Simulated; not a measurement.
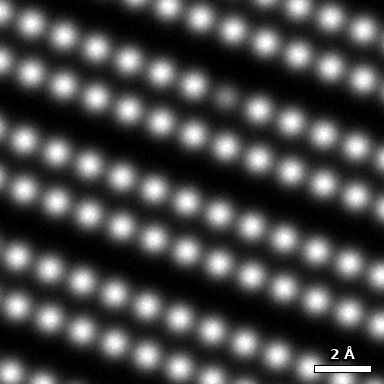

HAADF-like image of Os (Cmcm, No. 63) along [102]. Simulation: incoherent imaging, intensity Z^1.7 per atom, probe width 0.78 Å, thin sample. The probe carries 25 % of its weight in a tail 2.5 times as wide. Shot noise was added.

The sample is 2 repeats (12.5 Å) thick. One point defect was put into the perfect crystal, without relaxing the atoms around it. Brightness is counted from the darkest point of the image. Host structure: the input geometry of an electronic-structure calculation (not necessarily at equilibrium); the starting structure was generated, so it need not be a known form of this composition.

Q: Where is the defect (in Å from the left and the top edge), and what does its contrast suggest?

A: At about 8 Å from the left and 4 Å from the top. The column is dimmer, which points to a vacancy or a lighter atom. The column holds 2 atoms (Os) through the sample, and one Os atom is missing, so its peak drops to about 50 % of that of its equals.

The run behind this (2 atoms in its input) took 24 s of wall time on 2 threads (processor not recorded). The program was a development build.
